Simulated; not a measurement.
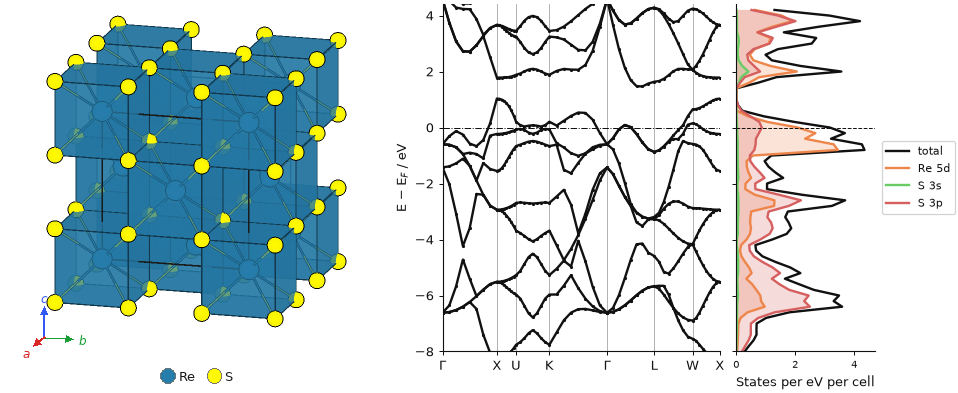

Write a caption that states what the plot shows.

Band structure and density of states of ReS₂, space group Fm-3m, 3 atoms in the cell, beside the structure. Method: DFT, PBE, PAW with the program's default frozen-core files, scalar-relativistic, no spin polarisation, 12×12×12 k mesh, 420 eV cutoff, Fermi-Dirac smearing of 0.08 eV. Energies are counted from the Fermi level. The path runs straight from each named point to the next. The partial curves are projected on Löwdin-orthogonalised atomic shells.

A metal: 2 bands cross the Fermi level along this path. The density of states at the Fermi level isn't well fixed here: it changes fast, and within 0.3 eV it runs from 1.5 to 3.7 per eV and cell. By projected weight, the states within 0.3 eV of the Fermi level are Re 5d (70 %) and S 3p (30 %). Over the range shown, the centre of the Re 5d weight lies 0.5 eV below the Fermi level, and about 60 % of the shell is filled.

Spin-orbit coupling is left out, which matters for Re.

Cost: the run behind this (3 atoms in its input) took 20 s on one thread (processor not recorded). The program was a development build.
